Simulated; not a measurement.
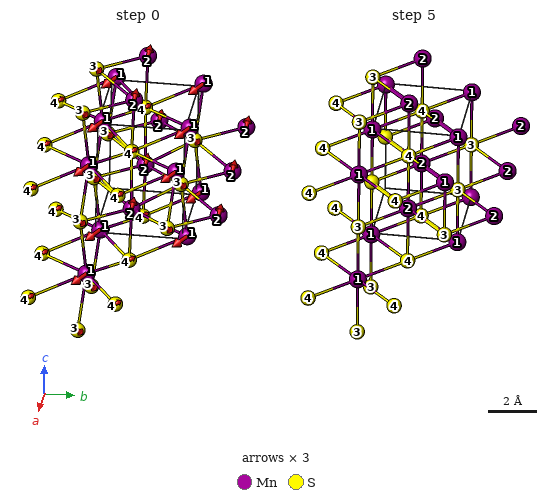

The structure of a crystal of MnS (a generated structure, set up in P1) before (left) and after (right) a relaxation, at one scale. The red arrows give the displacements (the part carried along by the change of the cell is left out), magnified 3 times.

The picture is a ball-and-stick view of the cell of the calculation, repeated 2 × 1 × 1 with one cell outlined, seen from a free direction.

The start is a distorted structure.

Level of theory: DFT, PAW plane waves, r2SCAN.

The input:
```yaml
crystal:
  lattice:
    - [-2.546961, -0.021847, 2.501805]
    - [2.649593, 0.03728, 2.604437]
    - [0.059127, 5.375341, 0.015433]
  atoms:
    - { symbol: Mn, position: [0.944273, 0.046005, 0.003102], spin: 4.5 }
    - { symbol: Mn, position: [0.549526, 0.490382, 0.469988], spin: -4.5 }
    - { symbol: S, position: [0.017816, 0.971957, 0.506974] }
    - { symbol: S, position: [0.516175, 0.469791, 0.980507] }
kpoints:
  mp_grid: { grid: [5, 5, 4], shift: [0.0, 0.0, 0.0] }
magnetization:
  spin_polarized: true
scf:
  occupations: { method: fermi_dirac, width: 0.05 }
  lower_state_search: "off"
hamiltonian:
  pseudopotentials: { kind: paw }
  xc: r2scan
basis:
  ecutwfc: 500
  fft_grid_basis: typed
relax:
  max_steps: 60
  cell: { p_target: 0.0 }
  f_tol: 0.03
output:
  forces: true
  stress: true
  eigenvalues: true
  bader: true
  populations: true
  elf: true
  write_potential: true
  volumetric_format: npy
  dos:
    e_range: [-12, 8]
    de: 0.05
    projected: { site_lists: { Mn: [Mn], S: [S] } }
checkpoint:
  read: saved_state
```

Run as
```bash
dft run input.yaml --threads 2 --pin off --max-ram 4096MiB --backend cpu --events-out ev --progress --plain --runs-dir out
```

**What changed between the two?**

Mn1 moves most relative to the cell: 0.31 Å roughly along [3 −3 −1]. Largest moves by element: Mn 0.31 Å, S 0.13 Å. The drawn cell changes as follows: a 3.570 → 3.680 Å (+3.1 %), b 3.715 → 3.681 Å (−0.9 %), c 5.376 → 5.200 Å (−3.3 %), α 88.9° → 90.0°, β 90.7° → 90.0°, γ 91.0° → 90.0°; the volume changes by −1.2 %. Some distances before and after: Mn1–S4 2.214 → 2.602 Å, Mn1–S4 (another image) 2.990 → 2.603 Å, Mn2–S3 2.437 → 2.602 Å, Mn2–S4 2.748 → 2.600 Å. Among the angles between lasting bonds that change: S4–Mn1–S4 161.9° → 180.0°, Mn1–S4–Mn1 161.9° → 180.0°, S3–Mn1–S3 163.8° → 179.9°. The space group (tolerance 0.01 Å) goes from P1 (No. 1) to Fm-3m (No. 225). After 4 accepted moves (5 points after the start) the energy has fallen by 86.5 meV per atom. Largest force component: 1.8 eV/Å at the start, 0.00059 eV/Å at the end. Pressure: 1.84 GPa at the start and 0.00 GPa at the end. The SCF was repeated once at an unchanged geometry on a basis and grid sized afresh for the cell, which shifted the energy by 0.1 meV per atom at most.

Cost: the run behind this (4 atoms in its input) took 4.7 min of wall time on 2 threads of Arm Neoverse V1, with a peak memory of 0.61 GiB. The host was shared with other jobs. The program was a development build.
